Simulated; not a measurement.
Run report: Pd$_{3}$B, geometry relaxation (part 1 of 2)

System: Pd$_{3}$B (P4/mmm, 4 atoms in the cell).
Method: DFT PBE, scalar-relativistic, plane waves, PAW, no spin polarisation.

The structure was made by a generator, so it may or may not be a known phase.

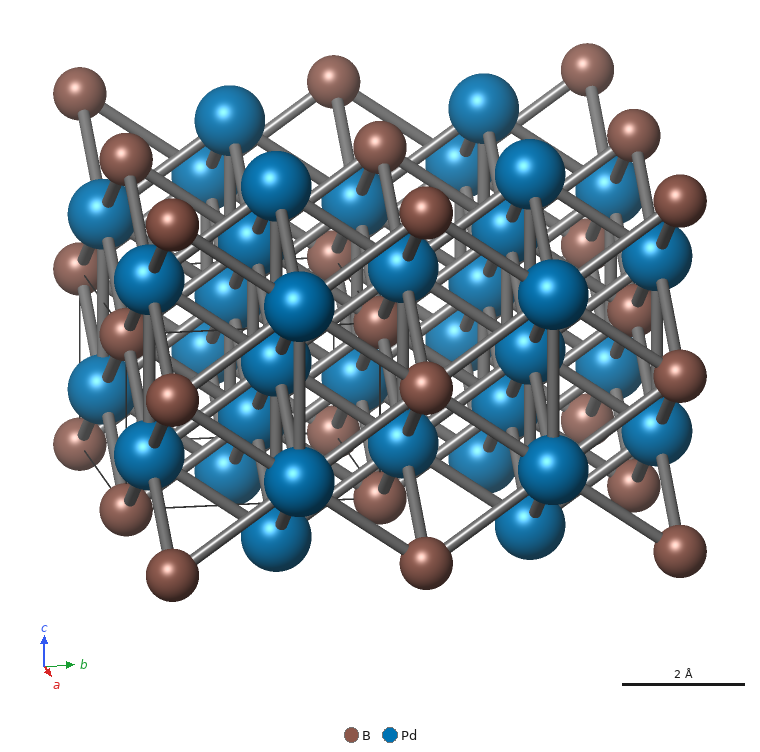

Figure 1. The starting structure (ball-and-stick view of the cell of the calculation, repeated 2 × 2 × 2, seen slightly off an axis).

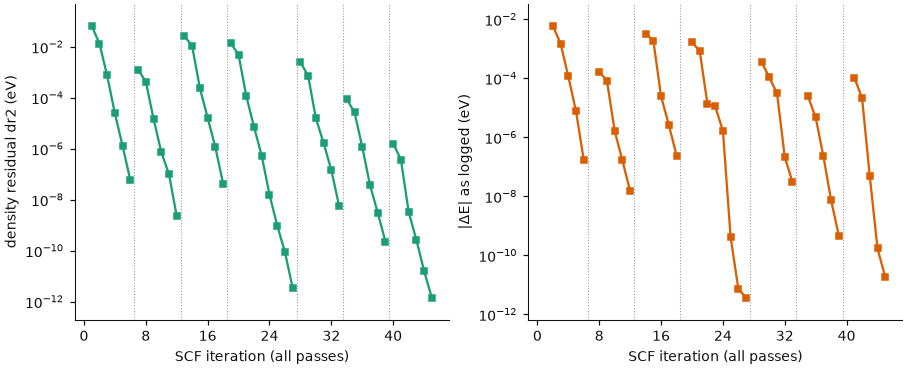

Figure 2. Convergence of the self-consistent field: density residual dr2 and size of the energy change against the SCF iteration. The dotted lines part the SCF passes of the relaxation: geometry steps, rejected trials and re-solves on a re-selected basis. The 7 passes take 6 to 9 iterations each, 45 in all.

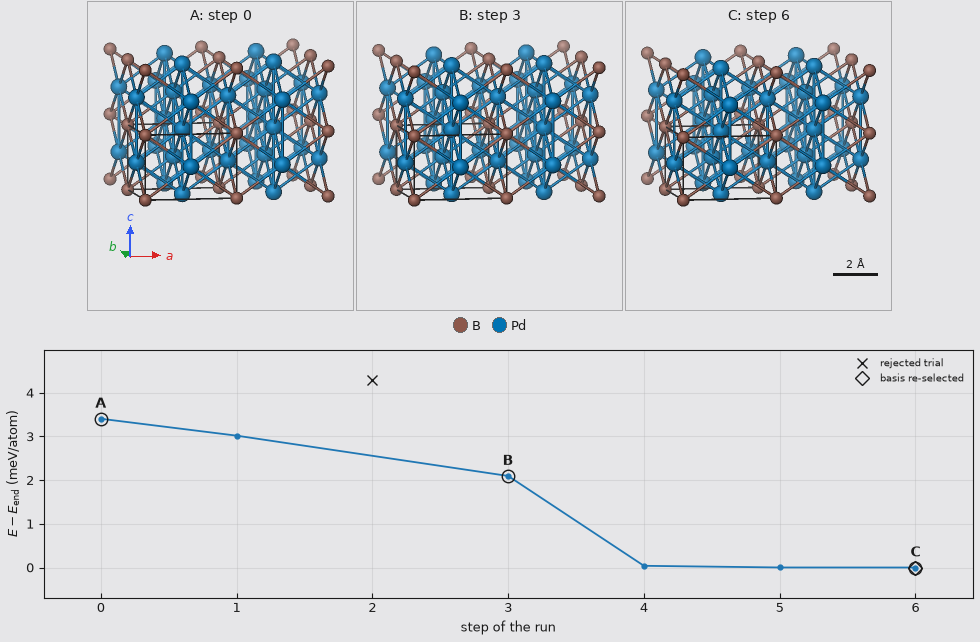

Figure 3. Frames of the relaxation (ball-and-stick view of the cell of the calculation, repeated 2 × 2 × 2, seen slightly off an axis) above the curves, on which the letters mark them (the first geometry is step 0 here and step 1 in the log).

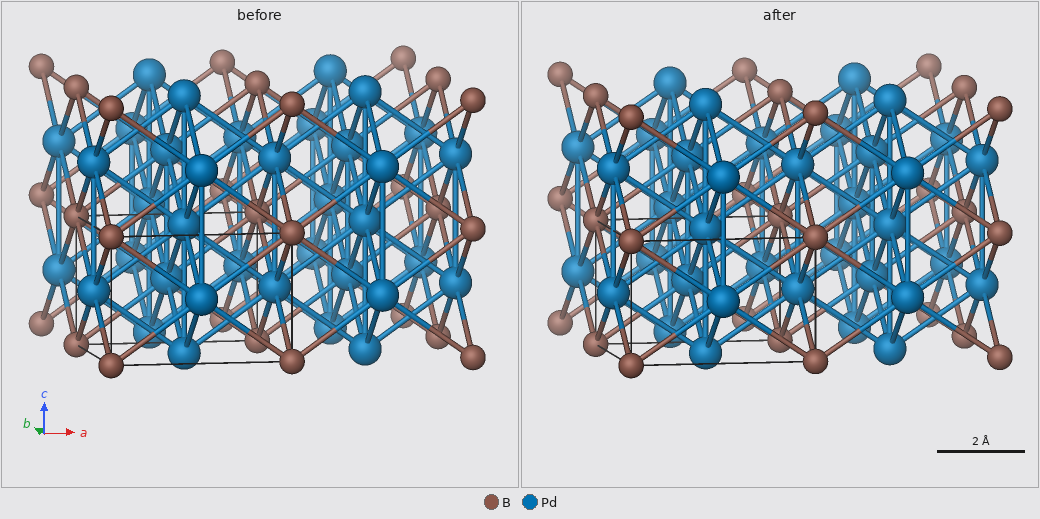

Figure 4. Before (left) and after (right) the relaxation, at one scale (ball-and-stick view of the cell of the calculation, repeated 2 × 2 × 2, seen slightly off an axis). The energy falls by 3.4 meV per atom in 5 geometry steps. All forces vanish by symmetry, so only the cell relaxes. Pressure: 0.48 GPa at the start and −0.01 GPa at the end. The line search rejected the trial step at point 2 (counted from 0) and went back. No atom moves by more than 0.005 Å relative to the cell. Cell: a = b 4.246 → 4.327 Å (+1.9 %), c 2.984 → 2.882 Å (−3.4 %). Volume +0.3 %. Among the contacts that change: Pd2–Pd2 2.984 → 2.882 Å, Pd2–Pd3 2.595 → 2.599 Å, B1–Pd3 2.595 → 2.599 Å. The space group stays P4/mmm (No. 123). A last SCF at the same geometry on a re-selected plane-wave basis shifts the energy by next to nothing (0.0 meV per atom). (Atoms are counted from 1 in the order of the input.)

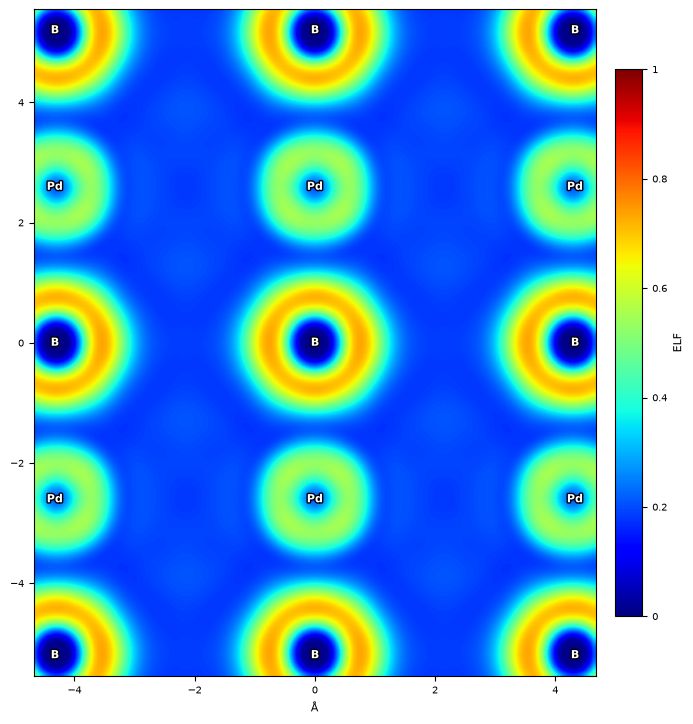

Figure 5. ELF on the (101) plane of the conventional cell. Atoms in the plane: B and Pd. B–Pd (2.60 Å): the ELF peaks at about 0.70 in the valence shell of B, 0.8 Å from its nucleus, and drops to about 0.20 between the two atoms. The strong features right at Pd lie inside the PAW spheres (semicore, d or f shells) and say nothing about bonding. The plotted fields are those of the smooth pseudo-waves, so they aren't physical inside the PAW spheres.

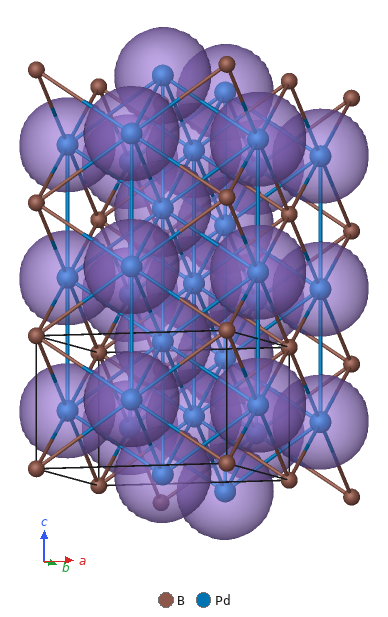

Figure 6. Isosurface of the valence pseudo-density at 0.6 e/Å³ (purple), seen at an oblique angle. Sticks mark near contacts. The outline is the cell set on symmetry axes. At this value the density breaks into separate islands; it holds about 80 % of the electrons treated as valence (semicore included). It is pinched off along the B–Pd (2.60 Å), Pd–Pd (2.60 Å) and Pd–Pd (2.88 Å) contacts. On the grid the lowest density along these lines, outside the cores, is 0.27 e/Å³ (B–Pd, 2.60 Å), 0.38 e/Å³ (Pd–Pd, 2.60 Å) and 0.26 e/Å³ (Pd–Pd, 2.88 Å).

These pictures come from the run below.

## The input
```yaml
crystal:
  lattice:
    - [4.24643133, 0.0, 0.0]
    - [0.0, 4.24643133, 0.0]
    - [0.0, 0.0, 2.98432166]
  atoms:
    - { symbol: B, position: [0.0, 0.0, 0.0] }
    - { symbol: Pd, position: [0.5, 0.5, 0.0] }
    - { symbol: Pd, position: [0.5, 0.0, 0.5] }
    - { symbol: Pd, position: [0.0, 0.5, 0.5] }
basis:
  ecutwfc: 420
kpoints:
  mp_grid: { grid: [12, 12, 16] }
hamiltonian:
  xc: pbe
scf:
  occupations: { method: gaussian, width: 0.1 }
output:
  forces: true
  stress: true
  eigenvalues: true
  write_density: true
  write_potential: true
  elf: true
  volumetric_format: npy
relax:
  adjacent_minimum: "off"
  f_tol: 0.01
  max_steps: 80
  cell: { stress_tol: 0.05 }
```

Launched with:
```bash
dft run input.yaml --threads 1 --pin off --max-ram 2560MiB --backend cpu --events-out ev --progress --plain --runs-dir out
```

## Output
```
Engine: dft, x86_64-unknown-linux-gnu
Pseudopotentials: kind: paw
Pseudopotential: B, paw, valence charge 3, recommended cutoff 420 eV (normal), B.paw
Pseudopotential: Pd, paw, valence charge 18, recommended cutoff 420 eV (normal), Pd.paw
Functional definition: PBE
  parameter kappa = 0.804
  parameter beta = 0.06672455060314922
  exchange = pbe_x(kappa = kappa, mu = beta*pi^2/3)
  correlation = pbe_c(beta = beta)
Crystal: 4 atoms, lattice volume = 53.814 Å³
Basis set: ecut = 420 eV, 1041 PW (Γ), exchange–correlation on 60×60×40 points (8 copies of the dense FFT grid, shifted against one another)
Bands: 35, of which v1, the nominal top of the filled ones, is band 29 counted from 1 (28 counted from 0)
Symmetry: 16 space group operations
Space group: P4/mmm (ITA 123), of the structure as read, at distance tolerance 3.8e-5 Å
k-points: 252 of 2304
Non-local potential: B, projectors of the file, l = 0: 2, l = 1: 2, l = 2: 1
Non-local potential: Pd, projectors of the file, l = 0: 2, l = 1: 2, l = 2: 2, l = 3: 1
PAW form: soft (Blöchl's): semilocal exchange-correlation on the pseudo side does not see the compensation charge
PAW one-centre angular grid: B, 110 points (default); XC on 64 Gauss nodes
PAW one-centre angular grid: Pd, 590 points (default); XC on 64 Gauss nodes
Initial density: superposition of atomic densities (neutral atoms: chi_scale 0, normalization atom), corrected by the library's trained network
Initial wavefunctions: pseudopotential atomic-orbital guess
Functional: x = pbe(κ = 0.804, μ = 0.2195149727645171), c = pbe(β = 0.06672455060314922)
SCF iter   1: F=—  HF=-21072.652679 eV  |F-HF|=—  |Δ(HF+E_count)|=         —  Δρ=9.82e-3  dr2=6.64e-2  ethr=1.77e-3  ⟨swp⟩=5.5  Hψ=34363  notcnv=0  defer=4
preconditioner: auto → Kerker (q_TF=auto, 2.755 Å⁻¹)  [metal: Δε(μ)=0.009 eV  Ē_g=7.790 eV  σ=0.100 eV  W_gap=0.05  n_scr=18 (ndim 8)  ℏωp=29.1 eV  f_vac=0.000  D(μ)=2.79/eV (n_scr^D=30)]
SCF iter   2: F=—  HF=-21072.646708 eV  |F-HF|=—  |Δ(HF+E_count)|=   5.97e-3  Δρ=3.93e-3  dr2=1.35e-2  ethr=1.16e-4  ⟨swp⟩=1.0  Hψ=10836  notcnv=0  defer=4
SCF iter   3: F=—  HF=-21072.645197 eV  |F-HF|=—  |Δ(HF+E_count)|=   1.51e-3  Δρ=8.57e-4  dr2=7.53e-4  ethr=2.37e-5  ⟨swp⟩=1.0  Hψ=8476  notcnv=0  defer=4
SCF iter   4: F=—  HF=-21072.645081 eV  |F-HF|=—  |Δ(HF+E_count)|=   1.16e-4  Δρ=2.24e-4  dr2=2.43e-5  ethr=1.32e-6  ⟨swp⟩=1.3  Hψ=8609  notcnv=0  defer=4
SCF iter   5: F=—  HF=-21072.645073 eV  |F-HF|=—  |Δ(HF+E_count)|=   7.54e-6  Δρ=4.42e-5  dr2=1.27e-6  ethr=4.26e-8  ⟨swp⟩=2.4  Hψ=13472  notcnv=0  defer=4
SCF iter   6: F=-21072.645073 eV  HF=-21072.645073 eV  |F-HF|=2.40e-8  |Δ(HF+E_count)|=   1.70e-7  Δρ=1.07e-5  dr2=5.86e-8  ethr=1.75e-10  ⟨swp⟩=10.6  Hψ=54064  notcnv=0
SCF 1 converged in 6 iterations: F = -21072.645073 eV  dr2 = 5.86e-8
  greatest PAW one-centre occupation: 0.999 electrons in one spin orbital (limit 2), on the Pd atom at site 1 (counted from 0), in its partial waves of l = 0
relax step   1: F+E_penalty+E_count = -21072.64507309 eV  Δ(F+E_penalty+E_count) = +0.000e0 eV  max|allowed force component| = 2.343e-28 eV/Å  Δτ_max = 0.0000 Å  P = +0.483 GPa  Ω = 53.814 Å³  (6 SCF iters, dr2 threshold 1.00e-7 eV, accepted)
Crystal: 4 atoms, lattice volume = 54.044 Å³
Initial density: handed on by an earlier stage of this run
Initial wavefunctions: those handed on with the density
iter 1 solved again at ethr=2.11e-6 eV; its pass at ethr=3.10e-3 eV (dr2=1.20e-3 eV) is discarded
SCF iter   1: F=—  HF=-21072.646870 eV  |F-HF|=—  |Δ(HF+E_count)|=         —  Δρ=1.59e-3  dr2=1.29e-3  ethr=2.11e-6  ⟨swp⟩=1.4  Hψ=37517  notcnv=0
preconditioner: auto → Kerker (q_TF=auto, 2.753 Å⁻¹)  [metal: Δε(μ)=0.003 eV  Ē_g=7.741 eV  σ=0.100 eV  W_gap=0.02  n_scr=18 (ndim 8)  ℏωp=29.0 eV  f_vac=0.000  D(μ)=2.76/eV (n_scr^D=30)]
SCF iter   2: F=—  HF=-21072.646702 eV  |F-HF|=—  |Δ(HF+E_count)|=   1.68e-4  Δρ=8.32e-4  dr2=4.30e-4  ethr=2.11e-6  ⟨swp⟩=1.0  Hψ=8820  notcnv=0
SCF iter   3: F=—  HF=-21072.646620 eV  |F-HF|=—  |Δ(HF+E_count)|=   8.24e-5  Δρ=1.26e-4  dr2=1.51e-5  ethr=7.55e-7  ⟨swp⟩=1.1  Hψ=8855  notcnv=0
SCF iter   4: F=—  HF=-21072.646621 eV  |F-HF|=—  |Δ(HF+E_count)|=   1.63e-6  Δρ=4.17e-5  dr2=7.48e-7  ethr=2.66e-8  ⟨swp⟩=1.2  Hψ=8936  notcnv=0
iter 5 did not close the SCF: its close was put off for the readings that it lacked (scf_convergence_deferred on its scf_iter line)
SCF iter   5: F=-21072.646621 eV  HF=-21072.646621 eV  |F-HF|=5.05e-8  |Δ(HF+E_count)|=   1.65e-7  Δρ=1.18e-5  dr2=9.93e-8  ethr=1.31e-9  ⟨swp⟩=2.0  Hψ=13635  notcnv=0
SCF iter   6: F=-21072.646621 eV  HF=-21072.646621 eV  |F-HF|=4.33e-10  |Δ(HF+E_count)|=   1.48e-8  Δρ=2.26e-6  dr2=2.24e-9  ethr=1.74e-10  ⟨swp⟩=5.4  Hψ=45831  notcnv=0
SCF 2 converged in 6 iterations: F = -21072.646621 eV  dr2 = 2.24e-9
relax step   2: F+E_penalty+E_count = -21072.64662124 eV  Δ(F+E_penalty+E_count) = -1.548e-3 eV  max|allowed force component| = 1.297e-29 eV/Å  Δτ_max = 0.0000 Å  P = -0.310 GPa  Ω = 54.044 Å³  energy of the carried Pulay correction = -1.365e-4 eV  (6 SCF iters, dr2 threshold 4.00e-7 eV, accepted)
Crystal: 4 atoms, lattice volume = 55.223 Å³
Basis set: ecut = 420 eV, 1073 PW (Γ), exchange–correlation on 60×60×40 points (8 copies of the dense FFT grid, shifted against one another)
iter 1 solved again at ethr=4.82e-5 eV; its pass at ethr=3.10e-3 eV (dr2=2.75e-2 eV) is discarded
SCF iter   1: F=—  HF=-21072.646714 eV  |F-HF|=—  |Δ(HF+E_count)|=         —  Δρ=7.19e-3  dr2=2.72e-2  ethr=4.82e-5  ⟨swp⟩=1.0  Hψ=40021  notcnv=0
preconditioner: auto → Kerker (q_TF=auto, 2.743 Å⁻¹)  [metal: Δε(μ)=0.004 eV  Ē_g=7.580 eV  σ=0.100 eV  W_gap=0.02  n_scr=18 (ndim 8)  ℏωp=28.7 eV  f_vac=0.000  D(μ)=2.01/eV (n_scr^D=10)]
SCF iter   2: F=—  HF=-21072.643414 eV  |F-HF|=—  |Δ(HF+E_count)|=   3.30e-3  Δρ=4.11e-3  dr2=1.04e-2  ethr=4.77e-5  ⟨swp⟩=1.0  Hψ=8820  notcnv=0
SCF iter   3: F=—  HF=-21072.641513 eV  |F-HF|=—  |Δ(HF+E_count)|=   1.90e-3  Δρ=5.15e-4  dr2=2.35e-4  ethr=1.83e-5  ⟨swp⟩=1.2  Hψ=9015  notcnv=0
SCF iter   4: F=—  HF=-21072.641488 eV  |F-HF|=—  |Δ(HF+E_count)|=   2.45e-5  Δρ=1.64e-4  dr2=1.64e-5  ethr=4.12e-7  ⟨swp⟩=2.1  Hψ=11364  notcnv=0
SCF iter   5: F=—  HF=-21072.641486 eV  |F-HF|=—  |Δ(HF+E_count)|=   2.68e-6  Δρ=4.03e-5  dr2=1.13e-6  ethr=2.87e-8  ⟨swp⟩=2.7  Hψ=14208  notcnv=0
SCF iter   6: F=-21072.641485 eV  HF=-21072.641485 eV  |F-HF|=1.65e-8  |Δ(HF+E_count)|=   2.42e-7  Δρ=9.42e-6  dr2=4.25e-8  ethr=7.02e-10  ⟨swp⟩=8.1  Hψ=54169  notcnv=0
SCF 3 converged in 6 iterations: F = -21072.641485 eV  dr2 = 4.25e-8
relax step   3: F+E_penalty+E_count = -21072.64148536 eV  Δ(F+E_penalty+E_count) = +5.136e-3 eV  max|allowed force component| = 5.571e-30 eV/Å  Δτ_max = 0.0000 Å  P = -3.950 GPa  Ω = 55.223 Å³  energy of the carried Pulay correction = -8.210e-4 eV  (6 SCF iters, dr2 threshold 4.00e-7 eV, rejected (line search))
Crystal: 4 atoms, lattice volume = 54.311 Å³
Basis set: ecut = 420 eV, 1049 PW (Γ), exchange–correlation on 60×60×40 points (8 copies of the dense FFT grid, shifted against one another)
iter 1 solved again at ethr=2.48e-5 eV; its pass at ethr=3.10e-3 eV (dr2=1.41e-2 eV) is discarded
```

Timing: the PBE cell relaxation behind this (4 atoms in its input) needed 7.7 min on one thread of Intel Xeon at 2.5 GHz (Skylake/Cascade Lake), with a peak memory of 0.62 GiB. The host was shared with other jobs. The program was a development build.
